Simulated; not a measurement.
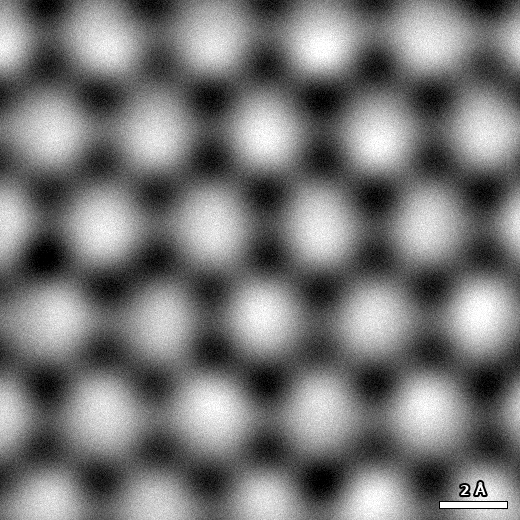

Phase-contrast TEM-like image of Ce (P6_3/mmc, No. 194) along [001]. Simulated in the weak-phase-object approximation with neutral-atom potentials: 300 kV, Cs = 0.50 mm, defocus −376 Å (negative is underfocus), defocus spread 20 Å, aperture 0.61 1/Å. Shot noise and the speckle of an amorphous layer were added. Model: the geometry given to an electronic-structure calculation, possibly off equilibrium; the starting structure was generated, so it need not be a known form of this composition.

**Do the atom columns appear dark or bright, and why?**

Dark. With positive Cs and underfocus sin χ is negative over the pass band, so the strongest columns (Ce) come out darker than the background.

**What point resolution do these settings give, and which lattice spacings pass?**

About 1.6 Å (0.66 |Cs|^(1/4) λ^(3/4) with λ = 0.0197 Å). The spacings that carry visible contrast are {100} at 2.86 Å, {110} at 1.65 Å.

Cost: the run behind this (2 atoms in its input, 2 SCF iterations) took 4.8 min on 4 threads (processor not recorded). The program was a development build.
